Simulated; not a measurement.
# Run report: Zr3O, geometry relaxation (part 2 of 2)

Continued. System: Zr3O (Pm-3n, 8 atoms in the cell). Method: DFT, PBE, plane waves, PAW, no spin polarisation; cutoff 420 eV, 8×8×8 k-mesh, fixed occupations. The structure was made by swapping elements on the sites of another compound; it need not be a known phase. Some settings of this run were made unusual or wrong on purpose.

Geometry of the input (Å; fractional positions):
```
5.2725  0.0000  0.0000
0.0000  5.2725  0.0000
0.0000  0.0000  5.2725
Zr 0.0000  0.5000  0.2500
Zr 0.0000  0.5000  0.7500
Zr 0.2500  0.0000  0.5000
Zr 0.7500  0.0000  0.5000
Zr 0.5000  0.7500  0.0000
Zr 0.5000  0.2500  0.0000
O  0.0000  0.0000  0.0000
O  0.5000  0.5000  0.5000
```

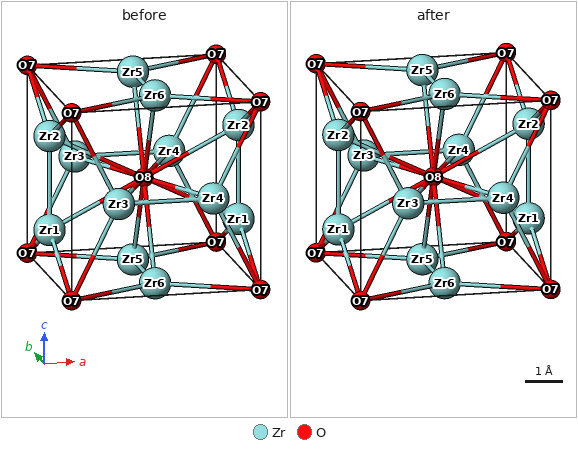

Fig. 1: Before (left) and after (right) the relaxation, at one scale (ball-and-stick view of the cell of the calculation, seen slightly off an axis). Over 3 geometry steps the energy falls by 15.5 meV per cell of the calculation. All forces vanish by symmetry, so only the cell relaxes. The pressure goes from 2.04 to 0.05 GPa. The line search rejected the trial step at point 1 (counted from 0) and went back. The atoms keep their places relative to the cell (all moves are under 0.005 Å). The volume changes by +2.1 %, with a = b = c 5.272 → 5.309 Å (+0.7 %). Among the contacts that change: Zr1–O7 2.947 → 2.968 Å, Zr1–Zr2 2.636 → 2.654 Å. The space group stays Pm-3n (No. 223). A last SCF at the same geometry on a re-selected plane-wave basis shifts the energy by −4.1 meV per cell of the calculation. (Atoms are counted from 1 in the order of the input.)

```
basis re-selected at this cell: Δ(F+E_penalty+E_count) = -4.142e-3 eV, ΔP = +0.045 GPa vs the last step (what re-selecting the basis moved, of the pressure what is left beyond the Pulay correction that the steps carried, after the strain that the cell walked since its last selection, with what the two solves' SCF thresholds leave and, on support functions, any second-order correction that the steps lacked; it is no measure of the basis error at this ecutwfc). This SCF's stress stands 4.60e-2 GPa from its target on what of the cell is left free (relax.cell.stress_tol is 5.00e-2 GPa) and its largest allowed force component is 3.38e-17 eV/Å (relax.f_tol is 1.00e-2 eV/Å): within both
SCF converged after 6 iterations
Free energy (F): -26232.489237 eV
Harris-Foulkes:  -26232.489237 eV  (|F-HF|=2.55e-11)
Internal energy: -26232.489237 eV  (E = F + TS)
E sigma→0 (E₀):  -26232.489237 eV
Fermi energy:    14.035049 eV
--- Per-component energies (eV) ---
  E_band       = -530.079910
  E_kinetic    = 2347.151783
  E_local      = -4224.159578  (includes V_loc(G=0)·N_el)
  E_nonlocal   = 586.642413
  E_hartree    = 1323.697871
  E_xc         = -1116.802405
  E_vxc        = -1333.191298  (∫ρ·V_xc dr)
  E_paw        = -18040.180457  (= ΣΔE_a)
  E_vpaw       = -553.923580  (= ΣTr[D̂ρ^β])
  E_aug_tail   = 0.004620  (compensation charges beyond the density's cutoff)
  E_ewald      = -7108.843483
  E_smearing   = -0.000000  (= −TS)
  E_closure    = -0.000000  (closes the sum)
  Σ components = -26232.489237   (vs F -26232.489237, Δ=0.00e0)
--- Forces (eV/Å), atoms counted from 1 ---
  atom   1  Zr     0.00000000     0.00000000     0.00000000
  atom   2  Zr     0.00000000    -0.00000000    -0.00000000
  atom   3  Zr     0.00000000     0.00000000    -0.00000000
  atom   4  Zr    -0.00000000    -0.00000000     0.00000000
  atom   5  Zr     0.00000000    -0.00000000     0.00000000
  atom   6  Zr    -0.00000000     0.00000000    -0.00000000
  atom   7  O     -0.00000000    -0.00000000    -0.00000000
  atom   8  O      0.00000000     0.00000000    -0.00000000
  max |Σ_I F_I| component: 6.94e-18 eV/Å
--- Stress (GPa, compression-positive) ---
        0.046031       0.000000      -0.000000
        0.000000       0.046031      -0.000000
       -0.000000      -0.000000       0.046031
  P = ⅓ Tr σ = 0.0460 GPa (0.460 kbar)
--- Band table (eV; the first three rows and the last of 35) ---
  k-point 0: bands = ["-35.0411", "-34.9219", "-34.9219", "-34.6031", "-34.6031", "-34.6031", "-14.1692", "-14.1692", "-13.9447", "-13.3119", "-13.3119", "-13.3119", "-12.7925", "-12.7925", "-12.7925", "-12.7453", "-12.7453", "-12.7453", "-12.6245", "-12.6245", "-12.6245", "-11.7567", "-11.7567", "-11.7567", "-3.8758", "-3.8181", "9.5994", "9.5994", "9.5994", "9.6884", "9.6884", "9.6884", "9.9457", "11.5521", "11.5521", "11.8028", "11.8028", "11.8028", "12.3278", "12.9485", "13.8606", "13.8606", "13.8606", "14.3608", "14.3608", "14.4121", "15.0427", "15.0427", "15.0427", "16.1789", "16.1789"]
  k-point 1: bands = ["-35.0340", "-34.9253", "-34.9129", "-34.6169", "-34.6030", "-34.6030", "-14.1663", "-14.1273", "-13.9178", "-13.3097", "-13.3097", "-13.2861", "-12.8221", "-12.8221", "-12.7862", "-12.7654", "-12.7105", "-12.7105", "-12.6321", "-12.6321", "-12.6310", "-11.8577", "-11.7570", "-11.7570", "-3.8694", "-3.8173", "9.3589", "9.6141", "9.6143", "9.6143", "9.7121", "9.7121", "10.3919", "11.3750", "11.7416", "11.8432", "11.8432", "11.8982", "12.4090", "12.9971", "13.7427", "13.7427", "13.8497", "14.1953", "14.2427", "14.5488", "15.0462", "15.0990", "15.0990", "16.1570", "16.2657"]
  k-point 2: bands = ["-35.0158", "-34.9354", "-34.8850", "-34.6558", "-34.6030", "-34.6030", "-14.1573", "-14.0894", "-13.7528", "-13.3047", "-13.3047", "-13.2163", "-12.8532", "-12.8532", "-12.8227", "-12.7683", "-12.6690", "-12.6690", "-12.6495", "-12.6479", "-12.6479", "-12.1383", "-11.7576", "-11.7576", "-3.8535", "-3.8159", "9.0903", "9.5714", "9.6365", "9.6365", "9.7858", "9.7858", "11.0184", "11.2296", "11.9499", "11.9499", "12.0052", "12.0230", "12.8479", "13.1333", "13.4981", "13.4981", "13.7200", "13.8055", "13.8882", "14.8232", "15.1528", "15.1932", "15.1932", "16.1421", "16.4108"]
  k-point 34: bands = ["-34.7863", "-34.7863", "-34.7863", "-34.7863", "-34.7863", "-34.7863", "-13.2125", "-13.2125", "-13.1158", "-13.1158", "-13.1158", "-13.1158", "-13.1158", "-13.1158", "-12.7577", "-12.7577", "-12.7577", "-12.7577", "-12.7577", "-12.7577", "-12.7000", "-12.7000", "-12.7000", "-12.7000", "-3.7791", "-3.7791", "9.6675", "9.6675", "9.6675", "9.6675", "9.6675", "9.6675", "12.5283", "12.5283", "12.5283", "12.5283", "12.5283", "12.5283", "14.0350", "14.0350", "14.0350", "14.0350", "14.0350", "14.0350", "14.6848", "14.6848", "14.6848", "14.6848", "14.8124", "14.8124", "16.0082"]
--- Relaxed structure (4 steps of the walk, 3 accepted, 1 SCFs on fresh bases) ---
  F+E_penalty+E_count = -26232.48923670 eV   max|allowed force component| = 3.383e-17 eV/Å   (the final SCF, on the basis selected at the relaxed cell)
  cell:  # Å, volume = 149.6340 Å³
    - [5.308967864896684, -2.5679065925163143e-34, 8.02470810161348e-36]
    - [-2.5679065925163143e-34, 5.308967864896684, 0.0]
    - [8.02470810161348e-36, 0.0, 5.308967864896684]
  atoms:
    - { symbol: Zr, position: [-3.263964770971351e-36, 0.5, 0.25] }
    - { symbol: Zr, position: [-3.26396477097135e-36, 0.5, 0.7499999999999999] }
    - { symbol: Zr, position: [0.25, 2.493455054545327e-35, 0.5] }
    - { symbol: Zr, position: [0.7499999999999999, 6.670616526466033e-36, 0.5] }
    - { symbol: Zr, position: [0.5, 0.7499999999999999, 9.036842353144724e-37] }
    - { symbol: Zr, position: [0.5, 0.25, -1.379307517058931e-36] }
    - { symbol: O, position: [2.063015984566591e-36, -8.549328489356651e-36, -1.3793075170589312e-36] }
    - { symbol: O, position: [0.5, 0.5, 0.5] }
```

## Trajectory as extended XYZ (Å, eV, eV/Å), 5 frames, from step=1 to step=5
```
8
Lattice="5.2725 0.0000 0.0000 0.0000 5.2725 0.0000 0.0000 0.0000 5.2725" Properties=species:S:1:pos:R:3:forces:R:3 step=1 energy=-26232.46959 pressure_GPa=2.04
Zr    0.0000    2.6362    1.3181    0.0000   0.0000   0.0000
Zr    0.0000    2.6362    3.9544    0.0000   0.0000   0.0000
Zr    1.3181    0.0000    2.6362    0.0000   0.0000   0.0000
Zr    3.9544    0.0000    2.6362    0.0000   0.0000   0.0000
Zr    2.6362    3.9544    0.0000    0.0000   0.0000   0.0000
Zr    2.6362    1.3181    0.0000    0.0000   0.0000   0.0000
O     0.0000    0.0000    0.0000    0.0000   0.0000   0.0000
O     2.6362    2.6362    2.6362    0.0000   0.0000   0.0000
8
Lattice="5.3808 0.0000 0.0000 0.0000 5.3808 0.0000 0.0000 0.0000 5.3808" Properties=species:S:1:pos:R:3:forces:R:3 step=2 energy=-26232.40987 pressure_GPa=-3.40 accepted=F
Zr    0.0000    2.6904    1.3452    0.0000   0.0000   0.0000
Zr    0.0000    2.6904    4.0356    0.0000   0.0000   0.0000
Zr    1.3452    0.0000    2.6904    0.0000   0.0000   0.0000
Zr    4.0356    0.0000    2.6904    0.0000   0.0000   0.0000
Zr    2.6904    4.0356    0.0000    0.0000   0.0000   0.0000
Zr    2.6904    1.3452    0.0000    0.0000   0.0000   0.0000
O     0.0000    0.0000    0.0000    0.0000   0.0000   0.0000
O     2.6904    2.6904    2.6904    0.0000   0.0000   0.0000
8
Lattice="5.3120 0.0000 0.0000 0.0000 5.3120 0.0000 0.0000 0.0000 5.3120" Properties=species:S:1:pos:R:3:forces:R:3 step=3 energy=-26232.48465 pressure_GPa=-0.16
Zr    0.0000    2.6560    1.3280    0.0000   0.0000   0.0000
Zr    0.0000    2.6560    3.9840    0.0000   0.0000   0.0000
Zr    1.3280    0.0000    2.6560    0.0000   0.0000   0.0000
Zr    3.9840    0.0000    2.6560    0.0000   0.0000   0.0000
Zr    2.6560    3.9840    0.0000    0.0000   0.0000   0.0000
Zr    2.6560    1.3280    0.0000    0.0000   0.0000   0.0000
O     0.0000    0.0000    0.0000    0.0000   0.0000   0.0000
O     2.6560    2.6560    2.6560    0.0000   0.0000   0.0000
8
Lattice="5.3090 0.0000 0.0000 0.0000 5.3090 0.0000 0.0000 0.0000 5.3090" Properties=species:S:1:pos:R:3:forces:R:3 step=4 energy=-26232.48510 pressure_GPa=0.00
Zr    0.0000    2.6545    1.3272    0.0000   0.0000   0.0000
Zr    0.0000    2.6545    3.9817    0.0000   0.0000   0.0000
Zr    1.3272    0.0000    2.6545    0.0000   0.0000   0.0000
Zr    3.9817    0.0000    2.6545    0.0000   0.0000   0.0000
Zr    2.6545    3.9817    0.0000    0.0000   0.0000   0.0000
Zr    2.6545    1.3272    0.0000    0.0000   0.0000   0.0000
O     0.0000    0.0000    0.0000    0.0000   0.0000   0.0000
O     2.6545    2.6545    2.6545    0.0000   0.0000   0.0000
8
Lattice="5.3090 0.0000 0.0000 0.0000 5.3090 0.0000 0.0000 0.0000 5.3090" Properties=species:S:1:pos:R:3:forces:R:3 step=5 energy=-26232.48924 pressure_GPa=0.05
Zr    0.0000    2.6545    1.3272    0.0000   0.0000   0.0000
Zr    0.0000    2.6545    3.9817    0.0000   0.0000   0.0000
Zr    1.3272    0.0000    2.6545    0.0000   0.0000   0.0000
Zr    3.9817    0.0000    2.6545    0.0000   0.0000   0.0000
Zr    2.6545    3.9817    0.0000    0.0000   0.0000   0.0000
Zr    2.6545    1.3272    0.0000    0.0000   0.0000   0.0000
O     0.0000    0.0000    0.0000    0.0000   0.0000   0.0000
O     2.6545    2.6545    2.6545    0.0000   0.0000   0.0000
```

## What the run reported

- outcome: converged
- space group (tolerance 0.01 Å): Pm-3n (223)
- electrons treated: 84
- free energy: −26232.4892 eV
- Fermi energy: 14.035 eV
- gap on the k-point mesh: none (metallic)
- pressure: 0.05 GPa
- final volume: 149.63 Å³
- largest force (length of the vector) at the end: under 0.001 eV/Å
- final cell: a = 5.309 Å, b = 5.309 Å, c = 5.309 Å, α = 90.00°, β = 90.00°, γ = 90.00°
- hardware: 1 thread of Arm Neoverse V2, 24 GiB of memory available, shared host
- wall time: 77 s
- peak memory: 0.48 GiB

A setting was made wrong on purpose: fixed occupations whatever the gap (`scf.occupations`). Fixed occupations are valid only where a gap stays open. The program still converged; that alone doesn't make its numbers results for the intended system. Notes on the run: filled and empty bands overlap.
